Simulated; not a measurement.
One cell, run at 4 values of the k-point mesh.
YbAs (Fm-3m, 2 atoms in the cell); DFT, PBE, PAW with the program's default frozen-core files, scalar-relativistic; cutoff 420 eV, Fermi–Dirac smearing of 0.05 eV.
ΔE is the free energy less its value at the densest setting, 14×14×14.
Dashed lines or grey bands mark the tolerance: 1 meV/atom.
On logarithmic panels, open markers lie below the reference value and filled ones above.
Values: 3×3×3, 5×5×5, 8×8×8 and 14×14×14.

How do the results converge (to 1 meV/atom)?

Answer. The free energy at the last setting but one, 8×8×8, is still more than 1 meV/atom from the densest setting's value, so the scan doesn't show it converged. It is off by 2 meV/atom at 3×3×3, 14 meV/atom at 5×5×5 and 2.5 meV/atom at 8×8×8.

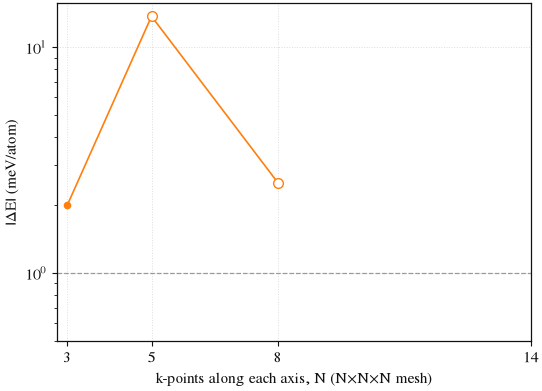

Timing: 4 timed runs behind this (inputs of 2 atoms) took 4.7 to 12 s of wall time each, on one thread (processor not recorded). The program was a development build.
